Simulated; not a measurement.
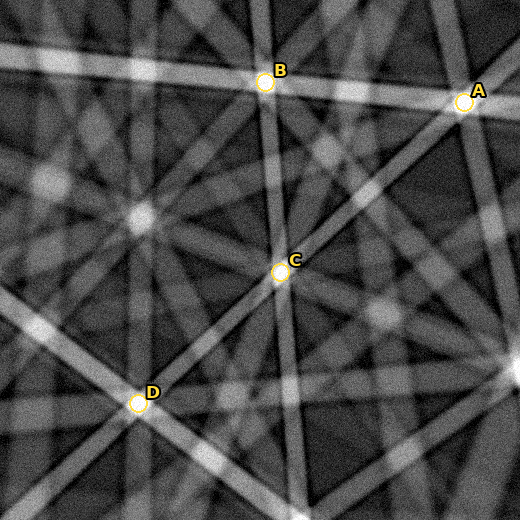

Simulated Kikuchi (electron backscatter) pattern at 20 kV: kinematic bands of width 2θ(Bragg) in gnomonic projection, seen from the camera side; the frame spans ±37° from its centre. Crystal: Co, space group C2/c (No. 15), a = 2.456 Å, b = 4.661 Å, c = 3.882 Å, β = 102.40°. Structure: the input geometry of an electronic-structure calculation (not necessarily at equilibrium); the starting structure was generated, so it need not be a known form of this composition.

```cif
data_structure
_symmetry_space_group_name_H-M 'C2/c'
_symmetry_Int_Tables_number 15
_cell_length_a 2.4558
_cell_length_b 4.6607
_cell_length_c 3.8821
_cell_angle_alpha 90.000
_cell_angle_beta 102.401
_cell_angle_gamma 90.000
_cell_volume 43.40
loop_
_atom_site_label
_atom_site_type_symbol
_atom_site_symmetry_multiplicity
_atom_site_Wyckoff_symbol
_atom_site_fract_x
_atom_site_fract_y
_atom_site_fract_z
_atom_site_occupancy
Co1 Co 4 e 0.00000 0.35892 0.75000 1
```

Pole A is [1-12] and pole B is [3-12].

> Index the poles C and D.

C is [101], 35.4° from A and 29.3° from B. D is [312], 64.8° from A and 52.3° from B.

> Which band joins A and B, and how wide is it?

It comes from the planes common to both zones. The strongest order is 0 2 1 with d = 1.985 Å, so the band is 2θ = 2.5° wide (λ = 0.0859 Å). Other orders of the same planes (0 4 2) lie on the same centre line with other widths.

The calculation behind this (2 atoms in its input) was stopped at its time limit after 13 min of wall time on 2 threads (processor not recorded). The program was a development build.
